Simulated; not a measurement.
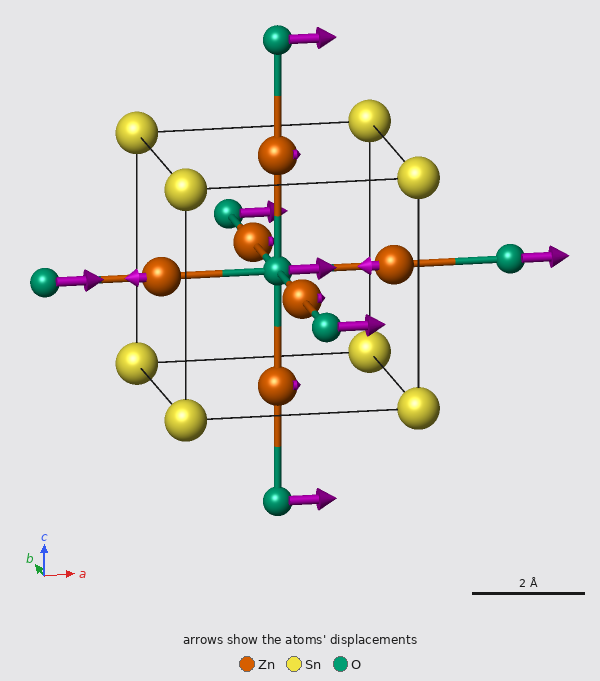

Phonons of crystalline Zn₃SnO (a generated structure), space group Pm-3m (No. 221), at the zone centre. The optical levels lie at 131i (×3), 60i (×3), 97 (×3), 246 (×3) cm⁻¹. One mode is drawn. The purple arrows are the displacements of the atoms (eigenvector over the root of the mass), of arbitrary overall length and sign. Style: ball-and-stick. Shown: the cell of the calculation, slightly off an axis.

Method: DFT PBEsol, scalar-relativistic, plane waves, PAW. Set-up: plane-wave cutoff 420 eV; k-point mesh 8 × 8 × 8; occupations fermi dirac; smearing width 0.15 eV; no spin polarisation.

The frequencies depend somewhat on the k-mesh and the smearing.

### Which of these frequencies is the drawn mode's?

The level at 246 cm⁻¹. This is the T₁u mode (triply degenerate; one member of the set is drawn), the highest optical level (2 lower levels are imaginary, so the structure is unstable), infrared-active by symmetry. All motion is along a; it stretches short O–Zn bonds (2.13 Å); the kinetic energy is shared as Zn 50 %, O 48 %, Sn 2 %. In this calculation the crystal has no gap, so free carriers would screen its infrared response.

Timing: the PBEsol phonon run behind this took 21 min of wall time on 2 threads of Intel Xeon 6975P-C (Granite Rapids), with a peak memory of 3.7 GiB. Command: `dft run input.yaml --threads 2 --pin off --max-ram 6144MiB --backend cpu --events-out ev --progress --plain --runs-dir out`. The host was shared with other jobs. The program was a development build.
